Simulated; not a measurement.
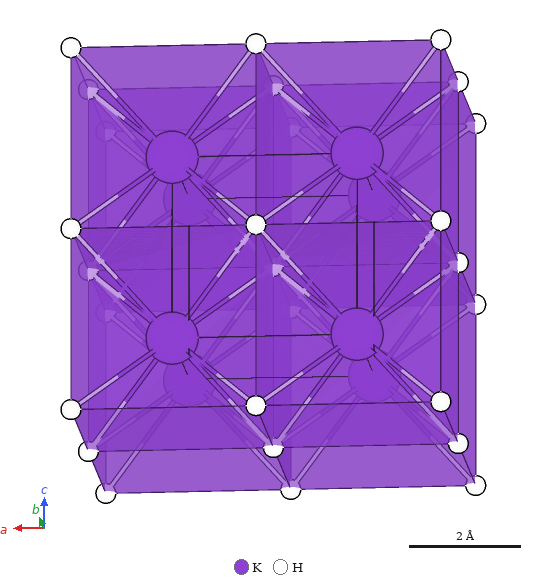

Polyhedral representation of a periodic structure, projected from a general direction. The parallelepiped is the conventional unit cell. Some neighbours outside the box are added.

KH, space group Pm-3m (No. 221), a = 3.36 Å, b = 3.36 Å, c = 3.36 Å, α = 90.00°, β = 90.00°, γ = 90.00°.

Electronic-structure method: DFT, r2SCANh, plane waves, PAW. Parameters: a kinetic-energy cutoff of 500 eV, k-points on a 6×6×6 grid, no spin polarisation.

**Is it conducting or gapped at this level?**

An insulator at this level, with a gap of 3.38 eV, indirect; the smallest direct gap is 4.79 eV.

**State the hydrostatic pressure.**

The computed pressure is 0.0 GPa, close to zero.

The starting point was a structure type filled with these elements by a generator (whether the compound takes this form wasn't checked). Earlier steps of the study may have refined or changed the cell and positions. The program was used for an electronic-structure calculation on it.

Time and hardware: the r2SCANh single point behind this (2 atoms in its input) needed 59 s of wall time on 2 threads of Intel Xeon at 2.5 GHz (Skylake/Cascade Lake), with a peak memory of 1 GiB. The host was shared, and the program was a development build.
